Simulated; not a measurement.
**ZrTiO4: band-structure calculation**

System: ZrTiO4 (P-4m2, 6 atoms in the cell).
Method: DFT, PBE, plane waves, PAW, no spin polarisation.

The structure was built on a prototype by a generator; it need not be a known phase. The geometry comes from this level: r2SCAN.

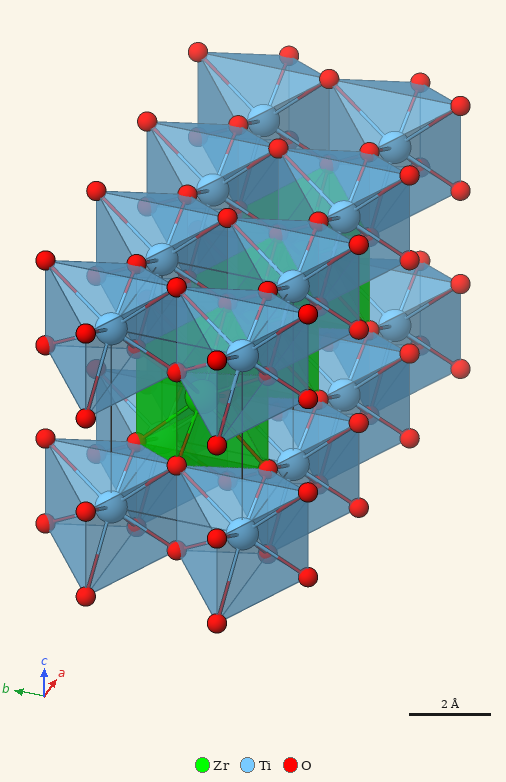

**Figure 1.** The input geometry (polyhedral view of the cell of the calculation, repeated 3 × 1 × 1, seen at an oblique angle; polyhedra are completed across the faces of the cell).

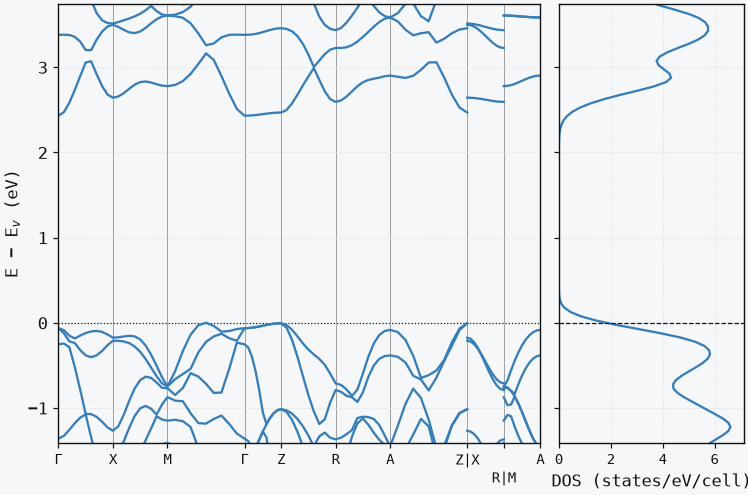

**Figure 2.** Band structure along Γ–X–M–Γ–Z–R–A–Z|X–R|M–A and density of states (the curve is built from the levels of the k mesh with Gaussians 0.3 eV wide, which also blur the band edges), with energies from the valence-band top. There is a gap of 2.43 eV on this path.

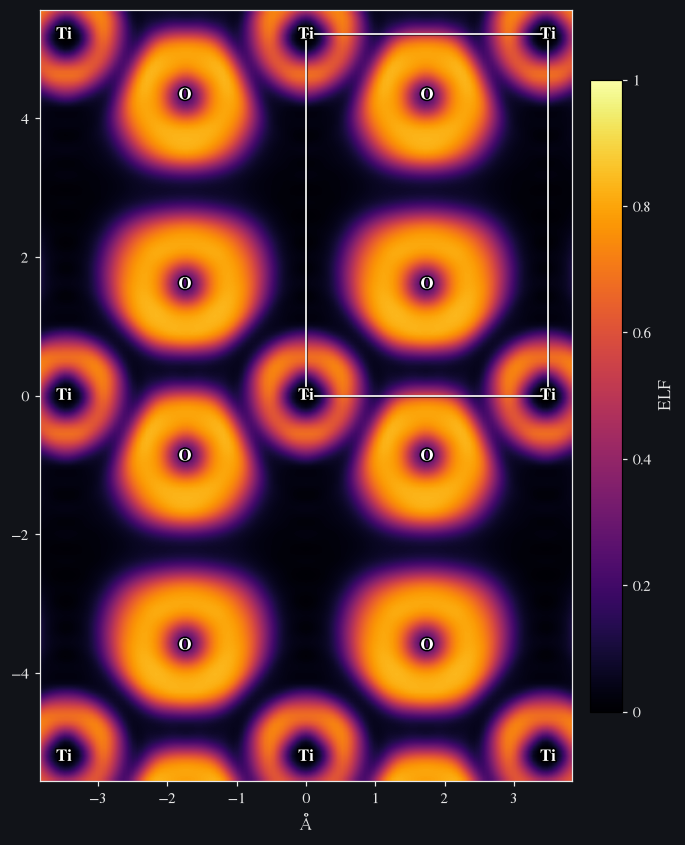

**Figure 3.** ELF on the (100) plane of the conventional cell. The section cuts through Ti and O sites. Ti–O (1.95 Å): the ELF is about 0.25 at the midpoint. The strong features right at Ti lie inside the PAW spheres (semicore, d or f shells) and say nothing about bonding. The fields are those of the smooth PAW valence density.

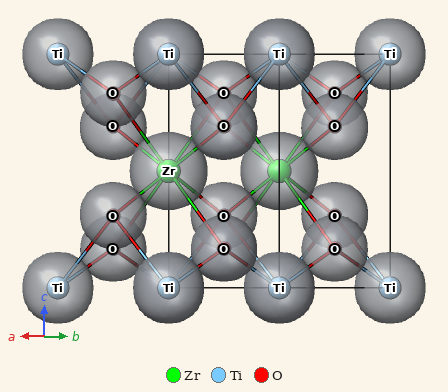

**Figure 4.** Isosurface of the valence pseudo-density at 1 e/Å³ (grey), seen along [110]. Sticks mark near contacts. The outline is the cell set on symmetry axes. At this value the density breaks into separate islands; it holds about 70 % of the electrons treated as valence (semicore included). It is pinched off along the Ti–O (1.95 Å) and Zr–O (2.01 Å) contacts. On the grid the lowest density along these lines, outside the cores, is 0.74 e/Å³ (Ti–O, 1.95 Å) and 0.82 e/Å³ (Zr–O, 2.01 Å).

The input and output of the run follow.

**Input**
```yaml
crystal:
  lattice:
    - [3.4904348738, 0.0, 0.0]
    - [0.0, 3.4904348738, 0.0]
    - [0.0, 0.0, 5.2080370957]
  atoms:
    - { symbol: Zr, position: [0.5, 0.5, 0.5] }
    - { symbol: Ti, position: [0.0, 0.0, 0.0] }
    - { symbol: O, position: [0.5, 0.0, 0.6919636607] }
    - { symbol: O, position: [0.0, 0.5, 0.831965665] }
    - { symbol: O, position: [0.0, 0.5, 0.3080363393] }
    - { symbol: O, position: [0.5, 0.0, 0.168034335] }
kpoints:
  mp_grid: { grid: [8, 8, 6] }
  band_path:
    path:
      - [[0.0, 0.0, 0.0], [0.0, 0.5, 0.0], [0.5, 0.5, 2.092075574797e-33], [0.0, 0.0, 0.0], [-5.154951321219e-50, 0.0, 0.5], [-5.154951321219e-50, 0.5, 0.5], [0.5, 0.5, 0.5], [-5.154951321219e-50, 0.0, 0.5]]
      - [[0.0, 0.5, 0.0], [-5.154951321219e-50, 0.5, 0.5]]
      - [[0.5, 0.5, 2.092075574797e-33], [0.5, 0.5, 0.5]]
    npoints: 10
hamiltonian:
  xc: pbe
scf:
  occupations: { method: fermi_dirac, width: 0.02 }
  n_extra_bands: 5
output:
  forces: true
  stress: true
  eigenvalues: true
  write_density: true
  write_potential: true
  elf: true
  volumetric_format: npy
```

Launched with:
```bash
dft run input.yaml --threads 4 --pin off --max-ram 6451MiB --backend cpu --events-out ev --progress --plain --runs-dir out
```

**Log**
```
scf.n_extra_bands = 5 over 24 filled bands (N_el = 48.0): the run solves 29 bands
Engine: dft, aarch64-unknown-linux-gnu
Pseudopotentials: kind: paw
Pseudopotential: Zr, paw, valence charge 12, recommended cutoff 420 eV (normal), Zr.paw
Pseudopotential: Ti, paw, valence charge 12, recommended cutoff 420 eV (normal), Ti.paw
Pseudopotential: O, paw, valence charge 6, recommended cutoff 420 eV (normal), O.paw
Functional definition: PBE
  parameter kappa = 0.804
  parameter beta = 0.06672455060314922
  exchange = pbe_x(kappa = kappa, mu = beta*pi^2/3)
  correlation = pbe_c(beta = beta)
Crystal: 6 atoms, lattice volume = 63.450 Å³
Basis set: ecut = 420 eV, 1253 PW (Γ), exchange–correlation on 48×48×72 points (8 copies of the dense FFT grid, shifted against one another)
Bands: 29, of which v1, the nominal top of the filled ones, is band 24 counted from 1 (23 counted from 0)
Symmetry: 8 space group operations
Space group: P-4m2 (ITA 115), of the structure as read, at distance tolerance 4.0e-5 Å
k-points: 60 of 384 (time reversal used)
Non-local potential: Zr, projectors of the file, l = 0: 3, l = 1: 2, l = 2: 2, l = 3: 2
Non-local potential: Ti, projectors of the file, l = 0: 3, l = 1: 2, l = 2: 3, l = 3: 1
Non-local potential: O, projectors of the file, l = 0: 2, l = 1: 2, l = 2: 1
PAW form: soft (Blöchl's): semilocal exchange-correlation on the pseudo side does not see the compensation charge
PAW one-centre angular grid: Zr, 590 points (default); XC on 64 Gauss nodes
PAW one-centre angular grid: Ti, 590 points (default); XC on 64 Gauss nodes
PAW one-centre angular grid: O, 110 points (default); XC on 64 Gauss nodes
Initial density: superposition of atomic densities (neutral atoms: chi_scale 0, normalization atom), corrected by the library's trained network
Initial wavefunctions: pseudopotential atomic-orbital guess
Functional: x = pbe(κ = 0.804, μ = 0.2195149727645171), c = pbe(β = 0.06672455060314922)
SCF iter   1: F=—  HF=-8961.908536 eV  |F-HF|=—  |Δ(HF+E_count)|=         —  Δρ=4.61e-3  dr2=7.50e-3  ethr=1.77e-3  ⟨swp⟩=5.9  Hψ=7267  notcnv=0
preconditioner: auto → Resta (q_TF=auto, 2.604 Å⁻¹)  ε∞=6.0  [insulator: Δε(μ)=2.387 eV  Ē_g=12.890 eV  σ=0.020 eV  W_gap=1.00  n_scr=20 (ndim 8)  ℏωp=28.7 eV  f_vac=0.014  D(μ)=0.00/eV (n_scr^D=0)  ε∞_Penn≈6.0]
SCF iter   2: F=—  HF=-8961.908852 eV  |F-HF|=—  |Δ(HF+E_count)|=   3.16e-4  Δρ=2.63e-3  dr2=2.25e-3  ethr=1.56e-5  ⟨swp⟩=2.1  Hψ=3563  notcnv=0  defer=60
SCF iter   3: F=—  HF=-8961.909130 eV  |F-HF|=—  |Δ(HF+E_count)|=   2.78e-4  Δρ=1.49e-3  dr2=1.05e-3  ethr=4.68e-6  ⟨swp⟩=2.0  Hψ=2647  notcnv=0  defer=60
SCF iter   4: F=—  HF=-8961.909185 eV  |F-HF|=—  |Δ(HF+E_count)|=   5.51e-5  Δρ=2.64e-4  dr2=5.32e-5  ethr=2.20e-6  ⟨swp⟩=2.2  Hψ=2308  notcnv=0  defer=60
SCF iter   5: F=—  HF=-8961.909010 eV  |F-HF|=—  |Δ(HF+E_count)|=   1.75e-4  Δρ=1.17e-4  dr2=1.04e-5  ethr=1.11e-7  ⟨swp⟩=2.2  Hψ=2590  notcnv=0  defer=60
SCF iter   6: F=—  HF=-8961.909011 eV  |F-HF|=—  |Δ(HF+E_count)|=   1.49e-6  Δρ=7.74e-5  dr2=3.52e-6  ethr=2.17e-8  ⟨swp⟩=2.0  Hψ=2528  notcnv=0  defer=60
SCF iter   7: F=—  HF=-8961.909011 eV  |F-HF|=—  |Δ(HF+E_count)|=   2.60e-7  Δρ=2.40e-5  dr2=3.54e-7  ethr=7.34e-9  ⟨swp⟩=2.0  Hψ=2504  notcnv=0  defer=60
SCF iter   8: F=-8961.909011 eV  HF=-8961.909011 eV  |F-HF|=1.56e-8  |Δ(HF+E_count)|=   2.55e-7  Δρ=4.31e-6  dr2=1.16e-8  ethr=2.08e-10  ⟨swp⟩=11.6  Hψ=11483  notcnv=0
SCF 1 converged in 8 iterations: F = -8961.909011 eV  dr2 = 1.16e-8
  greatest PAW one-centre occupation: 0.999 electrons in one spin orbital (limit 2), on the Ti atom at site 1 (counted from 0), in its partial waves of l = 0
NSCF: frozen V_eff on 93 k-points
SCF converged after 8 iterations
Free energy (F): -8961.909011 eV
Harris-Foulkes:  -8961.909011 eV  (|F-HF|=1.56e-8)
Internal energy: -8961.909011 eV  (E = F + TS)
E sigma→0 (E₀):  -8961.909011 eV
Fermi energy:    11.770679 eV
--- Per-component energies (eV) ---
  E_band       = -239.970271
  E_kinetic    = 1312.308252
  E_local      = -2589.829013  (includes V_loc(G=0)·N_el)
  E_nonlocal   = 270.816837
  E_hartree    = 924.996461
  E_xc         = -558.597742
  E_vxc        = -695.218471  (∫ρ·V_xc dr)
  E_paw        = -4630.007956  (= ΣΔE_a)
  E_vpaw       = -388.051584  (= ΣTr[D̂ρ^β])
  E_aug_tail   = 0.010059  (compensation charges beyond the density's cutoff)
  E_ewald      = -3691.605910
  E_smearing   = -0.000000  (= −TS)
  E_closure    = 0.000000  (closes the sum)
  Σ components = -8961.909011   (vs F -8961.909011, Δ=0.00e0)
--- Forces (eV/Å), atoms counted from 1 ---
  atom   1  Zr     0.00000000     0.00000000     0.00000000
  atom   2  Ti     0.00000000     0.00000000     0.00000000
  atom   3  O     -0.00000000     0.00000000     0.03740615
  atom   4  O      0.00000000     0.00000000    -0.05338999
  atom   5  O      0.00000000     0.00000000    -0.03740615
  atom   6  O      0.00000000     0.00000000     0.05338999
  max |Σ_I F_I| component: 3.82e-17 eV/Å
--- Stress (GPa, compression-positive) ---
        4.803452       0.000000      -0.000000
        0.000000       4.803452       0.000000
       -0.000000       0.000000       4.496144
  P = ⅓ Tr σ = 4.7010 GPa (47.010 kbar)
--- Band table (eV; the first three rows and the last of 60) ---
  k-point 0: bands = ["-46.1292", "-36.6162", "-22.4154", "-22.2641", "-22.2641", "-14.9861", "-14.6496", "-14.6496", "-7.3239", "-5.8489", "-5.5877", "-5.0497", "5.7830", "5.8124", "6.1456", "6.1456", "7.8413", "7.8413", "8.9003", "8.9003", "9.1839", "10.2914", "10.4809", "10.4809", "12.9760", "13.9253", "15.5021", "15.5364", "15.8710"]
  k-point 1: bands = ["-46.1292", "-36.6162", "-22.4151", "-22.2641", "-22.2641", "-14.9916", "-14.6497", "-14.6497", "-7.2228", "-5.8393", "-5.6894", "-5.0923", "5.8923", "6.1387", "6.1945", "6.1945", "7.6158", "7.6158", "8.8770", "9.1051", "9.1051", "9.9089", "10.4951", "10.4951", "12.9851", "13.9391", "15.4846", "15.6420", "15.8525"]
  k-point 2: bands = ["-46.1292", "-36.6162", "-22.4145", "-22.2640", "-22.2640", "-15.0024", "-14.6498", "-14.6498", "-6.9416", "-6.1127", "-5.6341", "-5.2218", "6.3255", "6.3255", "6.3864", "6.8571", "7.2420", "7.2420", "8.1256", "8.9914", "9.4054", "9.4054", "10.5242", "10.5242", "13.0035", "13.9789", "15.4495", "15.8157", "15.8157"]
  k-point 59: bands = ["-46.1177", "-36.5644", "-22.3847", "-22.3847", "-22.3784", "-15.2509", "-15.2509", "-14.7143", "-5.8487", "-5.8487", "-5.0808", "-5.0808", "5.6801", "6.2323", "6.2409", "6.8501", "8.1204", "8.1204", "8.3767", "8.9471", "9.0918", "9.0918", "10.1612", "10.4610", "13.4473", "14.1295", "14.1295", "14.6213", "15.6869"]
```

**File rho_z.tsv**
```
# z_ang	rho[e/angstrom^3]
# format = dft-planar-average/11
# lattice	3.490434874	0.000000000	0.000000000
# lattice	0.000000000	3.490434874	0.000000000
# lattice	0.000000000	0.000000000	5.208037096
# sites	6
# site	40	1.745217437	1.745217437	2.604018548
# site	22	0.000000000	0.000000000	0.000000000
# site	8	1.745217437	0.000000000	3.603772414
# site	8	0.000000000	1.745217437	4.332908046
# site	8	0.000000000	1.745217437	1.604264682
# site	8	1.745217437	0.000000000	0.875129050
0.000000	9.820260e-1
0.144668	9.506906e-1
0.289335	8.662570e-1
0.434003	7.715179e-1
0.578671	7.200501e-1
0.723338	7.224041e-1
0.868006	7.441125e-1
1.012674	7.509798e-1
1.157342	7.461957e-1
1.302009	7.484517e-1
1.446677	7.585436e-1
1.591345	7.572224e-1
1.736012	7.298319e-1
1.880680	6.905861e-1
2.025348	6.711064e-1
2.170015	6.874861e-1
2.314683	7.163601e-1
2.459351	7.291482e-1
2.604019	7.300331e-1
2.748686	7.291482e-1
2.893354	7.163601e-1
3.038022	6.874861e-1
3.182689	6.711064e-1
3.327357	6.905861e-1
3.472025	7.298319e-1
3.616692	7.572224e-1
3.761360	7.585436e-1
3.906028	7.484517e-1
4.050696	7.461957e-1
4.195363	7.509798e-1
4.340031	7.441125e-1
4.484699	7.224041e-1
4.629366	7.200501e-1
4.774034	7.715179e-1
4.918702	8.662570e-1
5.063369	9.506906e-1
```

**Summary**

```tsv
quantity	value
outcome	converged
space group (tolerance 0.01 Å)	P-4m2 (115)
electrons treated	48
free energy	−8961.9090 eV
Fermi energy	11.771 eV
gap on the k-point mesh	2.43 eV
pressure	4.70 GPa
largest force (length of the vector)	0.053 eV/Å
hardware	4 threads of Arm Neoverse V2, 24 GiB of memory available, shared host
wall time	4.6 s (CPU time 18 s)
peak memory	0.46 GiB
```
